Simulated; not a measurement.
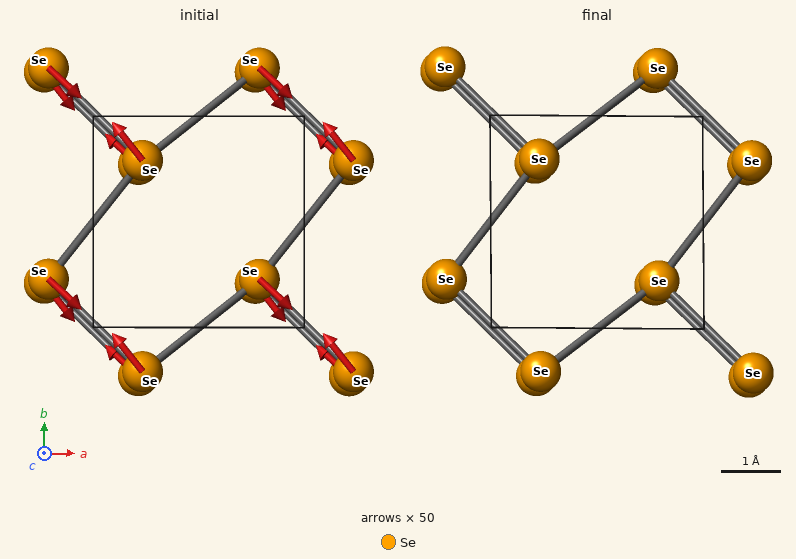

The structure of crystalline Se (a generated structure, set up in P-1) before (left) and after (right) a relaxation, at one scale. The red arrows give the displacements (the part carried along by the change of the cell is left out), magnified 50 times.

Style: ball-and-stick. Shown: the cell of the calculation, along the c axis.

Method: DFT PBE, scalar-relativistic, plane waves, PAW.

The input:
```yaml
crystal:
  lattice:
    - [3.6351652256, 0.0, 0.0]
    - [-0.0015542284, 3.6422519061, 0.0]
    - [-0.0588864207, -0.3036983246, 9.4315250417]
  atoms:
    - { symbol: Se, position: [0.7668751398, 0.2089593293, 0.2092721942] }
    - { symbol: Se, position: [0.7869566013, 0.228635939, 0.7092403351] }
    - { symbol: Se, position: [0.2331248602, 0.7910406707, 0.7907278058] }
    - { symbol: Se, position: [0.2130433987, 0.771364061, 0.2907596649] }
basis:
  ecutwfc: 420
kpoints:
  mp_grid: { grid: [10, 10, 4] }
hamiltonian:
  xc: pbe
scf:
  occupations: { method: gaussian, width: 0.02 }
output:
  forces: true
  stress: true
  eigenvalues: true
relax:
  adjacent_minimum: "off"
  f_tol: 0.01
  max_steps: 80
  cell: { stress_tol: 0.05 }
```

Run as
```bash
dft run input.yaml --threads 1 --pin off --max-ram 2560MiB --backend cpu --events-out ev --progress --plain --runs-dir out
```

**Summarise the run.**

The run was cut off at its time limit before the relaxation converged, so the last structure is only a point on the way. The energy falls by 4.3 meV per cell of the calculation in 1 geometry step. The largest force component goes from 0.051 to 0.053 eV/Å. Pressure: 0.23 GPa at the start and −0.14 GPa at the end. The largest moves relative to the cell, 0.017 Å, are those of Se1 and Se3. Se3 goes roughly along [−1 1 0]. The drawn cell changes as follows: a 3.635 → 3.664 Å (+0.8 %), b 3.642 → 3.663 Å (+0.6 %), c 9.437 → 9.443 Å (+0.1 %), γ 90.0° → 90.8°; the volume changes by +1.4 %. The space group stays P-1 (No. 2).

Limits of the set-up: without a dispersion correction the spacing of layers or molecules that only dispersion holds together is unreliable.

Timing: the PBE cell relaxation behind this (4 atoms in its input) was stopped at its time limit after 4.2 min of wall time on one thread of Intel Xeon at 2.5 GHz (Skylake/Cascade Lake), with a peak memory of 0.88 GiB. The host was shared, so the time is rough. The program was a development build.
